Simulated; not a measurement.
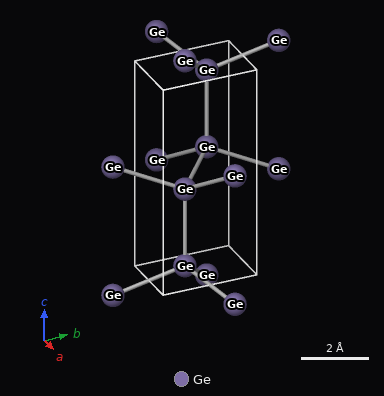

The figure gives a ball-and-stick picture of the atoms, viewed slightly off an axis. Lines trace the edges of the conventional unit cell. Every bond is drawn to its end, so some atoms lie outside the box.

Ge, hexagonal diamond (lonsdaleite type), space group P6_3/mmc (No. 194), a = 3.838 Å, b = 3.838 Å, c = 6.329 Å, α = 90.00°, β = 90.00°, γ = 120.00°. The initial geometry was a structure type filled with this element by a generator (whether the element takes this form wasn't checked). The cell was then strained or its atoms displaced on purpose. A calculation with the program used it as input.

This one geometry was computed with an electronic-structure code (DFT, plane waves, PAW) at four levels of theory: r2SCAN with spin-orbit coupling, PBE, r2SCAN and HSE06. It was relaxed with r2SCAN and then strained.

Which level gives the highest pressure at this volume, and what does that say about its equilibrium volume?

Answer. Highest: PBE (14.8 GPa), which points to the largest equilibrium volume. Lowest, with the smallest volume: r2SCAN with spin-orbit coupling (11.7 GPa) and r2SCAN (11.7 GPa). Levels within 0.5 GPa of each other can't be told apart.

How does the band gap change with the level of theory?

Answer. PBE: a gap of 0.09 eV, direct; r2SCAN with spin-orbit coupling: a gap of 0.31 eV, direct; r2SCAN: a gap of 0.42 eV, direct; HSE06: a gap of 0.72 eV, indirect.

Collect the results in a table.

Answer.
| level | cutoff (eV) | k-mesh of the run's cell | gap (eV) | pressure (GPa) |
| --- | --- | --- | --- | --- |
| r2SCAN with spin-orbit coupling | 500 | 12×12×4 | 0.31 | 11.7 |
| PBE | 420 | 12×12×4 | 0.09 | 14.8 |
| r2SCAN | 500 | 12×12×4 | 0.42 | 11.7 |
| HSE06 | 420 | 6×6×4 | 0.72 | 12.5 |

Gaps are taken on the k-mesh or band path of each run.

Timing: 4 timed runs behind this (inputs of 4 atoms) took 3.1 to 55 s of wall time each, on 2 threads of AMD EPYC 7R13 (Zen 3), plus one NVIDIA H100 GPU for 2 of the runs. For example: PBE single point, 3.1 s on 2 threads; r2SCAN single point, 6.8 s on 2 threads; HSE06 single point, 48 s on one NVIDIA H100 GPU, with 2 threads. This isn't a like-for-like benchmark. The hosts were shared, and the program was a development build.
